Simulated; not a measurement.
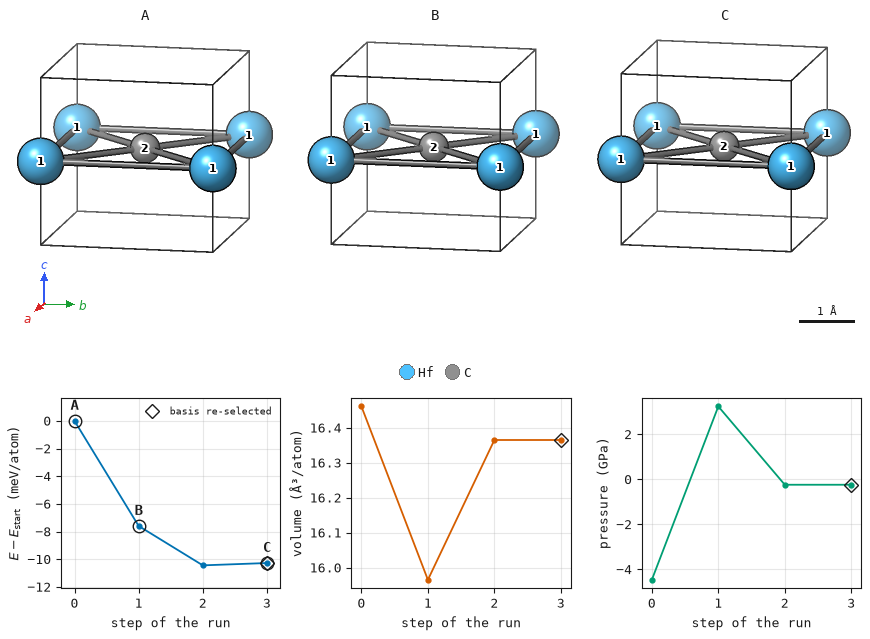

Frames of a relaxation of solid HfC (a generated structure, set up in P4/mmm) (coarse preliminary run), marked on the history of the run. A ball-and-stick model of the cell of the calculation, seen slightly off an axis.

The calculation used an electronic-structure code, DFT PBE, scalar-relativistic, plane waves, PAW. Set-up: plane-wave cutoff 420 eV; k-point mesh 6 × 6 × 6; occupations gaussian; smearing width 0.1 eV; no spin polarisation; cell and atoms relaxed; force threshold 0.04 eV/Å; at most 70 steps.

**What happens along the run?**

Over 2 accepted moves (3 points after the start) the energy falls by 10.3 meV per atom. All forces vanish by symmetry, so only the cell relaxes. Pressure: −4.46 GPa at the start and −0.24 GPa at the end. At 1 point the geometry stayed and the basis and grid were re-selected for the new cell (energy shift of 0.2 meV per atom at most each time). The atoms keep their places relative to the cell (all moves are under 0.005 Å). The drawn cell changes as follows: a = b 3.237 → 3.196 Å (−1.3 %), c 3.142 → 3.204 Å (+2.0 %); the volume changes by −0.6 %. Some distances before and after: Hf1–Hf1 3.142 → 3.204 Å, Hf1–Hf1 (another image) 3.237 → 3.196 Å, Hf1–C2 2.289 → 2.260 Å. The space group stays P4/mmm (No. 123). Cost: 7.2 s on 1 thread of Arm Neoverse V1, with other jobs on the host, peak memory 0.31 GiB. Energy changes below include the shifts from bases selected anew. From step 0 to 1: volume −3.0 %, energy −7.6 meV per atom. From step 1 to 3: volume +2.5 %, energy −2.7 meV per atom.
